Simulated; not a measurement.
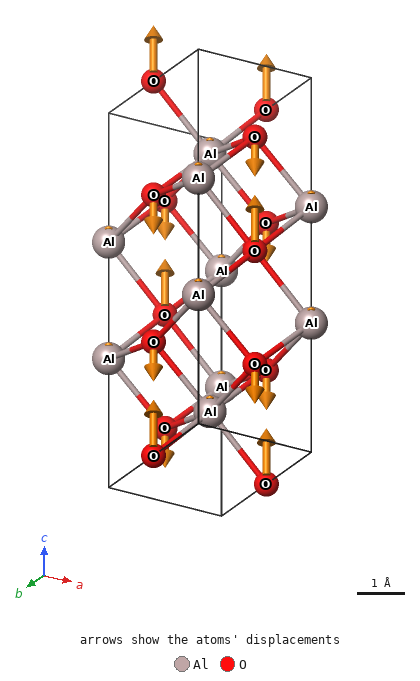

Lattice vibrations of a crystal of Al₂O₃ (a generated structure), space group Immm (No. 71), at the zone centre. The optical levels lie at 302, 360, 386, 388, 444, 466, 515, 523, 538, 587, 639, 775 cm⁻¹. One mode is drawn. The orange arrows are the displacements of the atoms (eigenvector over the root of the mass), of arbitrary overall length and sign. A ball-and-stick model of the conventional cell (2 times the calculation's cell), seen from a free direction. Lengths and directions refer to the drawn axes.

These are results of DFT PBE, scalar-relativistic, plane waves, PAW, not measurements. Set-up: plane-wave cutoff 420 eV; k-point mesh 10 × 10 × 10; occupations fixed; no spin polarisation.

Frequencies are those without the non-analytic (LO–TO) term.

**To which level does it belong?**

The level at 639 cm⁻¹. This is the B₁u mode, optical level 11 of 12, counted from below, infrared-active by symmetry. The O (2d) and Al sublattices move against the O (4j) sublattice, along c; the kinetic energy is shared as O 98 %, Al 2 %. Its infrared intensity is 0.035 (D/Å)²/amu.

The PBE phonon run behind this took 9.4 min of wall time on one thread of Arm Neoverse V2, with a peak memory of 1.6 GiB. Launch command: `dft run input.yaml --threads 1 --pin off --max-ram 3072MiB --backend cpu --events-out ev --progress --plain --runs-dir out`. The host was shared with other jobs. The program was a development build.
